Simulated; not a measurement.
Geometry relaxation of B$_{4}$N$_{4}$O (part 1 of 5)

- system: B$_{4}$N$_{4}$O (slab, 9 atoms in the cell)
- method: DFT PBE+D3(BJ), scalar-relativistic, plane waves, PAW, PAW set soft_1

The run did not end well. The input holds or restrains some coordinates. Figures and captions count atoms from 1; the log counts them from 0 in places.

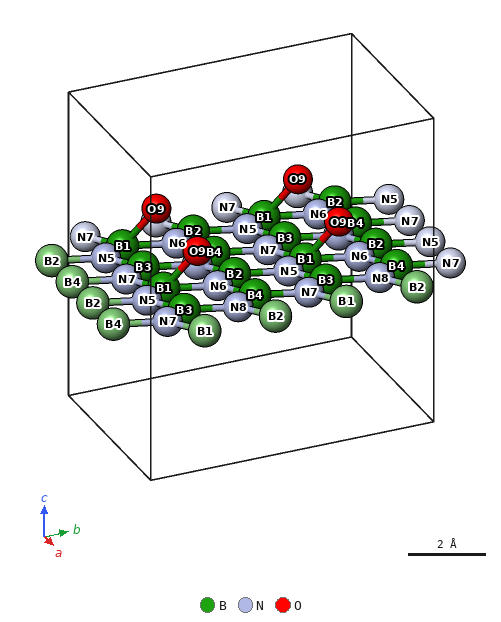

Figure 1. The starting structure (ball-and-stick view of the 2 × 2 repeat of the cell, with the vacuum cut short, seen slightly off an axis; neighbours outside the cell are drawn fainter; atoms are numbered from 1 in the order of the input). An atom can appear more than once, as a periodic image.

## The input
```yaml
crystal:
  lattice:
    - [5.0163563794, 1.0e-10, 0.0]
    - [-2.5081781898, 4.344292059, 0.0]
    - [0.0, 0.0, 15.5]
  atoms:
    - { symbol: B, position: [0.1666666667, 0.3333333333, 0.2580645161] }
    - { symbol: B, position: [0.1666666667, 0.8333333333, 0.2580645161] }
    - { symbol: B, position: [0.6666666667, 0.3333333333, 0.2580645161] }
    - { symbol: B, position: [0.6666666667, 0.8333333333, 0.2580645161] }
    - { symbol: "N", position: [0.3333333333, 0.1666666667, 0.2580645161] }
    - { symbol: "N", position: [0.3333333333, 0.6666666667, 0.2580645161] }
    - { symbol: "N", position: [0.8333333333, 0.1666666667, 0.2580645161] }
    - { symbol: "N", position: [0.8333333333, 0.6666666667, 0.2580645161] }
    - { symbol: O, position: [0.4166666667, 0.5, 0.3327181157], spin: 2.0 }
basis:
  ecutwfc: 420
kpoints:
  mp_grid: { grid: [6, 6, 1] }
hamiltonian:
  xc: pbe
  pseudopotentials: { kind: paw, paw: { folder: soft_1 } }
  dispersion: d3bj
scf:
  occupations: { method: gaussian, width: 0.05 }
output:
  forces: true
  eigenvalues: true
  populations: true
magnetization:
  spin_polarized: true
relax:
  adjacent_minimum: "off"
  f_tol: 0.025
  max_steps: 16
  constraints: [{ sites: [0, 1, 2, 3, 4, 5, 6, 7] }, { sites: [8], fix: xy }]
efield:
  axis: 3
  dipole_correction: true
  ramp_width: 0.04
```

Hardware: 1 thread of Intel Xeon @ 2.50GHz (Skylake/Cascade Lake), 32 GiB of memory available, shared host.

Launched with:
```bash
dft run input.yaml --threads 1 --pin off --max-ram 3072MiB --backend cpu --events-out ev --progress --plain --runs-dir out
```

## Output
```
Engine: dft, x86_64-unknown-linux-gnu
Pseudopotentials: kind: paw
Pseudopotential: B, paw, valence charge 3, recommended cutoff 420 eV (normal), [file]
Pseudopotential: N, paw, valence charge 5, recommended cutoff 420 eV (normal), [file]
Pseudopotential: O, paw, valence charge 6, recommended cutoff 420 eV (normal), [file]
Functional definition: PBE
  parameter kappa = 0.804
  parameter beta = 0.06672455060314922
  exchange = pbe_x(kappa = kappa, mu = beta*pi^2/3)
  correlation = pbe_c(beta = beta)
Crystal: 9 atoms, lattice volume = 337.784 Å³
Basis set: ecut = 420 eV, 6645 PW (Γ), exchange–correlation on 72×72×216 points (8 copies of the dense FFT grid, shifted against one another)
Bands: 29, of which v1, the nominal top of the filled ones, is band 19 counted from 1 (18 counted from 0)
Symmetry: 1 space group operations
k-points: 20 of 36 (time reversal used)
Non-local potential: B, projectors of the file, l = 0: 2, l = 1: 2, l = 2: 1
Non-local potential: N, projectors of the file, l = 0: 2, l = 1: 2, l = 2: 1
Non-local potential: O, projectors of the file, l = 0: 2, l = 1: 2, l = 2: 1
PAW form: soft (Blöchl's): semilocal exchange-correlation on the pseudo side does not see the compensation charge
PAW one-centre angular grid: B, 110 points (default); XC on 64 Gauss nodes
PAW one-centre angular grid: N, 110 points (default); XC on 64 Gauss nodes
PAW one-centre angular grid: O, 110 points (default); XC on 64 Gauss nodes
Initial density: superposition of atomic densities (neutral atoms: chi_scale 0, normalization atom)
Starting moments: Σ|m| = 2 μB on 1 of 9 sites
Initial wavefunctions: pseudopotential atomic-orbital guess
Functional: x = pbe(κ = 0.804, μ = 0.2195149727645171), c = pbe(β = 0.06672455060314922)
SCF iter   1: F=—  HF=-2736.050306 eV  |F-HF|=—  |Δ(HF+E_count)|=         —  Δρ=5.28e-2 (↑4.63e-2 ↓5.28e-2)  dr2=2.03e1  dr2_m=2.52e0  M=0.000 μB ∫|m|=0.584 μB  β_m=0.30  ethr=3.10e-3  p=0.000 e·Å  D=1.31e-6 V/Å  ΔV_dip=-0.00 eV  dr2_dipole=1.60e-2  V_vac-E_F(+/−)=8.35/8.35 eV  ⟨swp⟩=8.8  Hψ=6931  notcnv=0  defer=11
efield: sawtooth ramp at fractional position 0.7754 (placed from the atoms, in the widest stretch of the axis that holds none; the zero of the levels goes with the place), width 0.0400; the density the first Hamiltonian is built on has a dipole p = 0.000 e·Å; the dipole correction subtracts the counter field D = 1.31e-6 V/Å, which shifts the + side's vacuum level by -0.00 eV against the − side's; the planar-averaged density in the ramp window peaks in size at 2.7e-6 e/Å³
preconditioner: auto → Resta (q_TF=auto, 1.896 Å⁻¹)  ε∞=1.6  [insulator: Δε(μ)=0.276 eV  Ē_g=16.433 eV  σ=0.050 eV  W_gap=1.00  n_scr=50 (ndim 8)  ℏωp=12.3 eV  f_vac=0.702  D(μ)=0.00/eV (n_scr^D=0)  ε∞_Penn≈1.6  vacuum switching on, ρ_ref=2.0e-2 e/Å³]
spin=Collinear: Resta preconditioning applied to the charge; magnetization (m = ρ↑ − ρ↓) channel mixes plain (no charge-response kernel on spin).
SCF iter   2: F=—  HF=-2731.069925 eV  |F-HF|=—  |Δ(HF+E_count)|=    4.98e0  Δρ=3.15e-2 (↑2.65e-2 ↓3.15e-2)  dr2=4.19e0  dr2_m=1.39e0  M=0.000 μB ∫|m|=0.485 μB  β_m=0.30  ethr=3.10e-3  p=-0.057 e·Å  D=-3.04e-2 V/Å  ΔV_dip=0.47 eV  dr2_dipole=5.68e-3  V_vac-E_F(+/−)=6.97/6.50 eV  ⟨swp⟩=4.2  Hψ=3265  notcnv=0  defer=174  κ⁻¹=1.0e0(r=1)
SCF iter   3: F=—  HF=-2730.131457 eV  |F-HF|=—  |Δ(HF+E_count)|=   9.38e-1  Δρ=1.93e-2 (↑1.83e-2 ↓1.93e-2)  dr2=7.87e-1  dr2_m=7.77e-1  M=0.000 μB ∫|m|=0.399 μB  β_m=0.30  ethr=3.10e-3  p=-0.109 e·Å  D=-5.83e-2 V/Å  ΔV_dip=0.90 eV  dr2_dipole=4.90e-4  V_vac-E_F(+/−)=5.79/4.89 eV  ⟨swp⟩=3.5  Hψ=2392  notcnv=0  defer=161  κ⁻¹=3.3e-2(r=2)
SCF iter   4: F=—  HF=-2730.077297 eV  |F-HF|=—  |Δ(HF+E_count)|=   5.42e-2  Δρ=1.27e-2 (↑1.27e-2 ↓1.19e-2)  dr2=3.97e-2  dr2_m=4.48e-1  M=0.000 μB ∫|m|=0.317 μB  β_m=0.30  ethr=2.07e-3  p=-0.139 e·Å  D=-7.47e-2 V/Å  ΔV_dip=1.16 eV  dr2_dipole=3.01e-4  V_vac-E_F(+/−)=5.15/3.99 eV  ⟨swp⟩=4.2  Hψ=2395  notcnv=0  defer=135  κ⁻¹=2.4e-3(r=3)
SCF iter   5: F=—  HF=-2730.163359 eV  |F-HF|=—  |Δ(HF+E_count)|=   8.61e-2  Δρ=9.50e-3 (↑9.50e-3 ↓9.01e-3)  dr2=7.28e-3  dr2_m=2.62e-1  M=0.000 μB ∫|m|=0.255 μB  β_m=0.30  ethr=1.04e-4  p=-0.152 e·Å  D=-8.16e-2 V/Å  ΔV_dip=1.27 eV  dr2_dipole=1.90e-5  V_vac-E_F(+/−)=5.15/3.89 eV  ⟨swp⟩=3.5  Hψ=2268  notcnv=0  defer=123  κ⁻¹=9.2e-4(r=4)
SCF iter   6: F=—  HF=-2730.213521 eV  |F-HF|=—  |Δ(HF+E_count)|=   5.02e-2  Δρ=7.10e-3 (↑7.10e-3 ↓7.07e-3)  dr2=2.32e-3  dr2_m=1.54e-1  M=0.000 μB ∫|m|=0.206 μB  β_m=0.30  ethr=1.92e-5  p=-0.156 e·Å  D=-8.36e-2 V/Å  ΔV_dip=1.30 eV  dr2_dipole=1.66e-5  V_vac-E_F(+/−)=5.17/3.88 eV  ⟨swp⟩=2.5  Hψ=1934  notcnv=0  defer=123  κ⁻¹=1.7e-4(r=5)
SCF iter   7: F=—  HF=-2730.242583 eV  |F-HF|=—  |Δ(HF+E_count)|=   2.91e-2  Δρ=5.48e-3 (↑5.48e-3 ↓5.41e-3)  dr2=1.77e-4  dr2_m=9.18e-2  M=0.000 μB ∫|m|=0.166 μB  β_m=0.30  ethr=6.11e-6  p=-0.160 e·Å  D=-8.59e-2 V/Å  ΔV_dip=1.33 eV  dr2_dipole=3.36e-6  V_vac-E_F(+/−)=5.19/3.86 eV  ⟨swp⟩=2.0  Hψ=1845  notcnv=0  defer=123
Mixer restart at iter 7: flushing history
spin-set hold released at iteration 7 (site moments contracting): the magnetisation degrees of freedom join the quasi-Newton model from the next iteration; the mixer history was flushed
SCF iter   8: F=—  HF=-2730.259458 eV  |F-HF|=—  |Δ(HF+E_count)|=   1.69e-2  Δρ=4.24e-3 (↑4.21e-3 ↓4.24e-3)  dr2=8.01e-5  dr2_m=5.52e-2  M=0.000 μB ∫|m|=0.135 μB  β_m=0.63  ethr=4.65e-7  p=-0.160 e·Å  D=-8.56e-2 V/Å  ΔV_dip=1.33 eV  dr2_dipole=9.03e-9  V_vac-E_F(+/−)=5.19/3.86 eV  ⟨swp⟩=3.5  Hψ=2325  notcnv=0  defer=123
density mixer auto → msr1: gapped (density of states about μ 0.24 of a free-electron gas's, 50 screened modes)
SCF iter   9: F=—  HF=-2730.286000 eV  |F-HF|=—  |Δ(HF+E_count)|=   2.65e-2  Δρ=7.58e-4 (↑7.58e-4 ↓2.63e-4)  dr2=2.13e-3  dr2_m=5.91e-4  M=0.000 μB ∫|m|=0.026 μB  β_m=0.62  ethr=2.11e-7  p=-0.163 e·Å  D=-8.73e-2 V/Å  ΔV_dip=1.35 eV  dr2_dipole=1.02e-4  V_vac-E_F(+/−)=5.17/3.82 eV  ⟨swp⟩=4.4  Hψ=3453  notcnv=0  defer=123
SCF iter  10: F=—  HF=-2730.286051 eV  |F-HF|=—  |Δ(HF+E_count)|=   5.10e-5  Δρ=4.48e-4 (↑2.41e-4 ↓4.48e-4)  dr2=7.11e-4  dr2_m=2.59e-4  M=0.000 μB ∫|m|=0.017 μB  β_m=0.64  ethr=2.11e-7  p=-0.158 e·Å  D=-8.45e-2 V/Å  ΔV_dip=1.31 eV  dr2_dipole=3.19e-5  V_vac-E_F(+/−)=5.17/3.86 eV  ⟨swp⟩=3.3  Hψ=2650  notcnv=0  defer=123
SCF iter  11: F=—  HF=-2730.286154 eV  |F-HF|=—  |Δ(HF+E_count)|=   1.03e-4  Δρ=1.91e-4 (↑1.52e-4 ↓1.91e-4)  dr2=7.26e-5  dr2_m=7.78e-5  M=0.000 μB ∫|m|=0.010 μB  β_m=0.82  ethr=2.11e-7  p=-0.159 e·Å  D=-8.52e-2 V/Å  ΔV_dip=1.32 eV  dr2_dipole=1.88e-6  V_vac-E_F(+/−)=5.17/3.85 eV  ⟨swp⟩=2.6  Hψ=1849  notcnv=0  defer=123
SCF iter  12: F=—  HF=-2730.286275 eV  |F-HF|=—  |Δ(HF+E_count)|=   1.21e-4  Δρ=1.49e-4 (↑1.34e-4 ↓1.49e-4)  dr2=2.49e-4  dr2_m=1.17e-5  M=0.000 μB ∫|m|=0.004 μB  β_m=0.61  ethr=1.91e-7  p=-0.160 e·Å  D=-8.55e-2 V/Å  ΔV_dip=1.33 eV  dr2_dipole=9.91e-8  V_vac-E_F(+/−)=5.18/3.85 eV  ⟨swp⟩=2.5  Hψ=1829  notcnv=0  defer=123
iter 13 did not close the SCF: its close was put off for a magnetic moment that had not settled (scf_convergence_deferred on its scf_iter line)
SCF iter  13: F=-2730.286229 eV  HF=-2730.286230 eV  |F-HF|=1.08e-6  |Δ(HF+E_count)|=   4.50e-5  Δρ=2.72e-5 (↑2.44e-5 ↓2.72e-5)  dr2=2.58e-6  dr2_m=1.52e-6  M=0.000 μB ∫|m|=0.002 μB  β_m=0.80  ethr=4.11e-8  p=-0.160 e·Å  D=-8.55e-2 V/Å  ΔV_dip=1.33 eV  dr2_dipole=3.18e-9  V_vac-E_F(+/−)=5.17/3.85 eV  ⟨swp⟩=17.8  Hψ=9220  notcnv=0
iter 14 did not close the SCF: its close was put off for a magnetic moment that had not settled (scf_convergence_deferred on its scf_iter line)
SCF iter  14: F=-2730.286231 eV  HF=-2730.286232 eV  |F-HF|=5.14e-7  |Δ(HF+E_count)|=   1.53e-6  Δρ=1.30e-5 (↑1.30e-5 ↓1.02e-5)  dr2=8.09e-7  dr2_m=2.40e-7  M=0.000 μB ∫|m|=0.001 μB  β_m=0.75  ethr=6.78e-9  p=-0.160 e·Å  D=-8.55e-2 V/Å  ΔV_dip=1.32 eV  dr2_dipole=1.91e-8  V_vac-E_F(+/−)=5.17/3.85 eV  ⟨swp⟩=4.3  Hψ=4126  notcnv=0
iter 15 did not close the SCF: its close was put off for a magnetic moment that had not settled (scf_convergence_deferred on its scf_iter line)
SCF iter  15: F=-2730.286232 eV  HF=-2730.286232 eV  |F-HF|=2.32e-9  |Δ(HF+E_count)|=   7.51e-8  Δρ=3.08e-6 (↑2.64e-6 ↓3.08e-6)  dr2=1.59e-8  dr2_m=2.17e-8  M=0.000 μB ∫|m|=0.000 μB  β_m=0.81  ethr=2.13e-9  p=-0.160 e·Å  D=-8.55e-2 V/Å  ΔV_dip=1.33 eV  dr2_dipole=2.81e-10  V_vac-E_F(+/−)=5.17/3.85 eV  ⟨swp⟩=2.1  Hψ=3689  notcnv=0
SCF iter  16: F=-2730.286232 eV  HF=-2730.286232 eV  |F-HF|=4.75e-9  |Δ(HF+E_count)|=   2.11e-8  Δρ=1.53e-6 (↑1.53e-6 ↓1.44e-6)  dr2=9.47e-9  dr2_m=4.69e-9  M=0.000 μB ∫|m|=0.000 μB  ethr=4.19e-11  p=-0.160 e·Å  D=-8.55e-2 V/Å  ΔV_dip=1.33 eV  dr2_dipole=1.28e-10  V_vac-E_F(+/−)=5.17/3.85 eV  ⟨swp⟩=2.0  Hψ=3675  notcnv=0
WARN: the starting moments were not kept: the SCF closed with an absolute magnetisation of 8.0e-5 μB, where they sum to 2 μB in size (1 site). That is at most 0.1 of that sum. Measured as dr2_m measures the in/out step, that magnetisation stands 3.7e-9 eV from none, at or under the dr2_threshold of 1.6e-5 eV: it is no larger than a step whose dr2_m would equal this threshold. The system may hold no moment; this SCF shows only that its start led to no more than that. To try another start: raise the starting moments (crystal.atoms[].spin, magnetization.per_species, magnetization.initial_magnetization, or on a non-collinear deck that types none of these the spinor_matrix: blocks that start its atoms; where the total moment is fixed, keep their sum and leave initial_magnetization as it is; typed ones take the place of any that the run laid by itself, positive ones on a crystal's lanthanoids without a Hubbard term where scf.initial_density.shell_occupations: [] is typed) or, if the notice of its spin-set hold's release reads "site moments contracting" or "site moments show no strong build", lengthen the hold (scf.mixing.spin_hold: { on: { confirm: 4 } }). Each may lead to a state that holds a moment. A second SCF, from the converged charge density, with the starting moments and any scf.initial_density.shell_occupations laid on it anew, would have followed, and was not run: the deck does not ask for one (magnetization.retry_lost_moments is false, the default). To let it run, set magnetization.retry_lost_moments: true and run the deck again, where that key's refused combinations let it; where memory then withholds it, that run's warning says so.
SCF 1 converged in 16 iterations: F = -2730.286232 eV  dr2 = 9.47e-9
  greatest PAW one-centre occupation: 0.895 electrons in one spin orbital (limit 2), on the O atom at site 8 (counted from 0), in its partial waves of l = 0
relax step   1: F+E_penalty+E_count = -2730.28623193 eV  Δ(F+E_penalty+E_count) = +0.000e0 eV  max|allowed force component| = 6.201e0 eV/Å  Δτ_max = 0.0000 Å  (16 SCF iters, dr2 threshold 1.56e-5 eV, accepted)
Initial density: handed on by an earlier stage of this run
Starting moments: Σ|m| = 2 μB on 1 of 9 sites; this step starts from the density that it was given
Initial wavefunctions: those handed on with the density
iter 1 solved again at ethr=3.05e-4 eV; its pass at ethr=3.10e-3 eV (dr2=1.16e-1 eV) is discarded
```

Time and hardware: the PBE+D3(BJ) relaxation behind this (9 atoms in its input) was stopped at its time limit after 8.4 min of wall time on one thread of Intel Xeon Platinum 8259CL (Skylake/Cascade Lake). The machine was shared, so the time is rough. The program was a development build.
